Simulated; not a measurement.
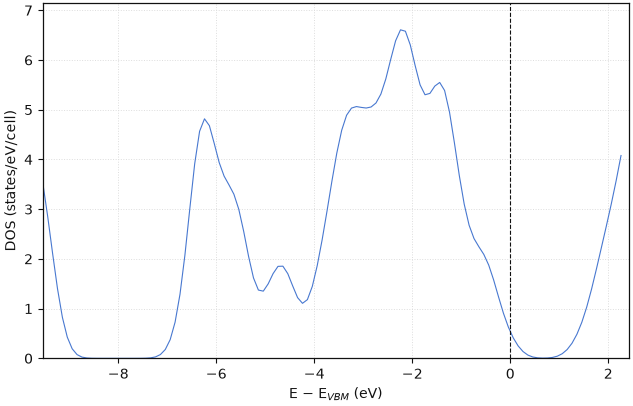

Density of states. Energies are counted from the top of the valence band. The DOS curve is built from the levels of the k mesh with Gaussians 0.55 eV wide, which also blur the band edges; ripples of that width can come from the mesh.

The material is InGa3P4 (ordered alloy on zincblende lattice), space group P-4m2, 8 atoms in the cell, relaxed with r2SCAN; a = 3.927 Å, c = 11.177 Å (tetragonal axes).

Method: PBE, built-in PAW set, no spin polarisation, no spin-orbit coupling, 6×6×2 k mesh, 420 eV cutoff.

Q: Is there a gap at the Fermi level, and how wide?

A: There is a gap; over the k points computed it is 1.31 eV (direct to within 0.02 eV).

Spin-orbit coupling is left out, which matters for In. LDA, GGA and most meta-GGA functionals understate gaps. The cell was built by a generator and needn't be a form met in nature.

Time and hardware: the PBE band structure behind this (8 atoms in its input) took 11 s of wall time on 4 threads of Intel Xeon Platinum 8259CL (Skylake/Cascade Lake), with a peak memory of 0.76 GiB. The host was shared with other jobs. The program was a development build.
